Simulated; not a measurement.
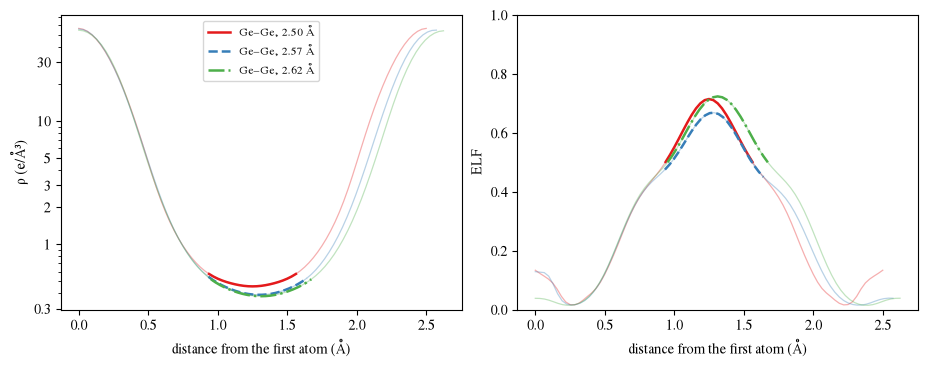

The picture shows: Ge. Valence pseudo-density and ELF along straight lines between neighbouring atoms. Thin, pale parts lie inside the atomic spheres.

Space group P4₃22; a structure generated by program, which may or may not match a known phase.

The calculation used DFT PBE, scalar-relativistic, plane waves, PAW.

Core electrons are frozen (PAW), and the valence fields are smoothed inside the atomic spheres.

Compare the contacts.

Ge–Ge (2.50 Å): ρ at the midpoint is about 0.46 e/Å³; the ELF peaks at about 0.70 between the atoms.
Ge–Ge (2.57 Å): ρ is about 0.39 e/Å³ halfway; the ELF peaks at about 0.65 between the atoms.
Ge–Ge (2.62 Å): the density is about 0.38 e/Å³ at the midpoint; the ELF peaks at about 0.70 between the atoms.

The PBE cell relaxation behind this (12 atoms in its input) needed 7.7 min on one thread of Intel Xeon Platinum 8375C (Ice Lake), with a peak memory of 1.2 GiB. The host was shared with other jobs. The program was a development build.
